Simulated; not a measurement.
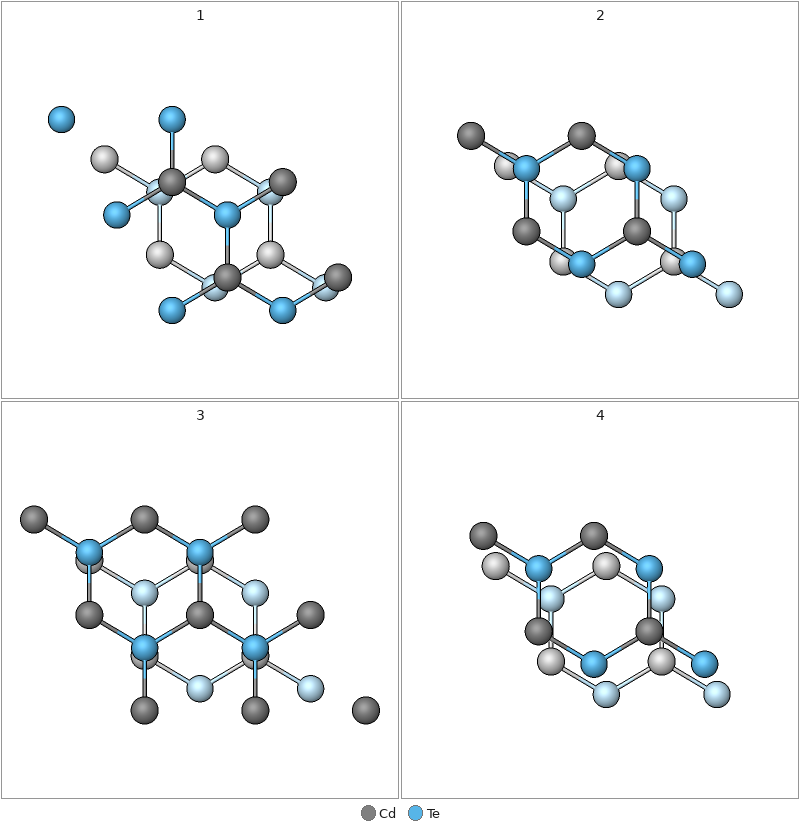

A bilayer of two CdTe sheets of the honeycomb type (4 atoms in the cell). 
- The upper layer of a bilayer is slid over the lower one; relaxed at each slide: nothing; the origin of the map has Te4 above Cd1; the distance between the facing planes is held at 3.85 Å.
- Places are given modulo a cell vector. The map is drawn in real space over the plane of the slide.
- The grid has 9 × 9 points; 19 points were computed and 62 follow by symmetry.
- Energies: meV/Å², counted from the lowest grid point.
- At a held distance the lowest stacking need not be the one that binds best once the distance relaxes.
- Level of theory: DFT PBE+D3(BJ), scalar-relativistic, plane waves, PAW. Settings: cutoff 420 eV, k-mesh 6×6×1, gaussian smearing 0.05 eV, no spin polarisation.

The numbered pictures are structures from this grid. They are seen from 5° off the normal. The lower layer is drawn fainter.

> Rank them by energy, lowest first.

3, at (0/9, 0/9) of the cell vectors: 0.00 meV/Å²; 2, at (1/9, 8/9) of the cell vectors: 1.59 meV/Å²; 1, at (7/9, 3/9) of the cell vectors: 2.78 meV/Å²; 4, at (3/9, 8/9) of the cell vectors: 5.01 meV/Å².

The map, with the structures marked:

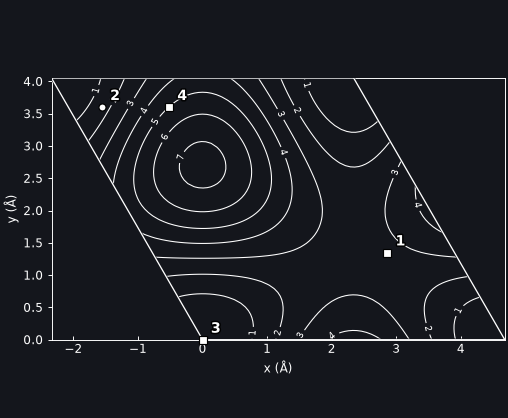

Drawn: contour lines labelled in meV/Å², the outline of one cell of the plane. Between grid points the surface is interpolated.

PAW datasets: the set soft_1.

A run of the calculation behind this (4 atoms in its input) took 10 min of wall time on one thread of Arm Neoverse V1. Launch command: `dft run input.yaml --threads 1 --pin off --max-ram 3072MiB --backend cpu --events-out ev --progress --plain --runs-dir out`. The host was shared with other jobs. The program was a development build.
